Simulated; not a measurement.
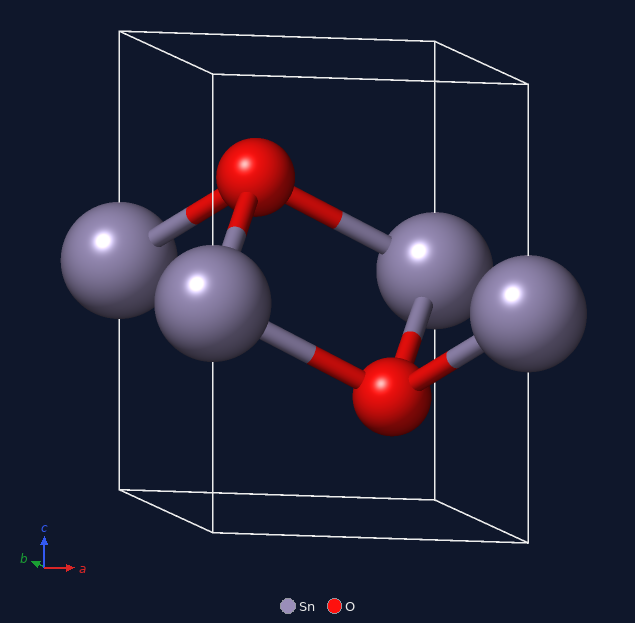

Crystal structure, ball-and-stick style, seen slightly off an axis. The outline marks the simulation cell.

```xyz
3
Lattice="3.2164 0.0000 0.0000 -1.6082 2.7855 0.0000 0.0000 0.0000 4.5943" Properties=species:S:1:pos:R:3 pbc="T T T"
Sn    0.0000    0.0000    2.2971
O     0.0000    1.8570    3.3078
O     1.6082    0.9285    1.2865
```

Electronic-structure method: DFT PBE+D3(BJ), scalar-relativistic, plane waves, PAW. Parameters: a plane-wave cutoff of 420 eV, a 12×12×6 k-point grid, Gaussian smearing of 0.02 eV, no spin polarisation.

> Give the Bader charge of each element.

Sn +2.36 e; O -1.18 e.

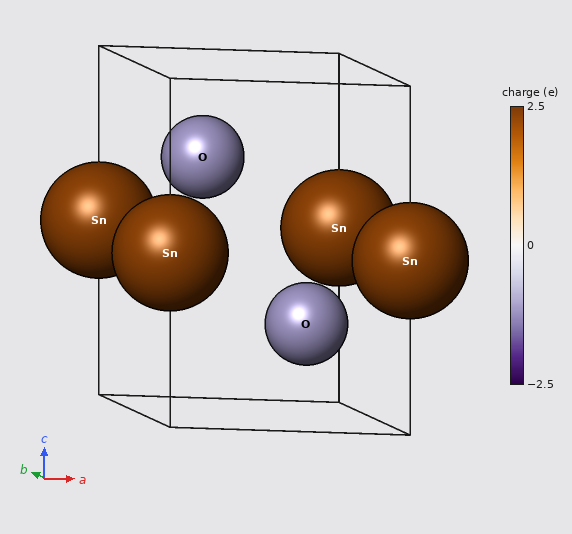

The atoms coloured by those charges.

It goes back to a structure type filled with these elements by a generator (whether the compound takes this form wasn't checked). Earlier steps of the study may have refined or changed the cell and positions. A calculation with the program used it as input.

The PBE+D3(BJ) single point behind this (3 atoms in its input) took 36 s of wall time on one thread of Arm Neoverse V2, with a peak memory of 0.38 GiB. The host was shared, so the time is rough. The program was a development build.
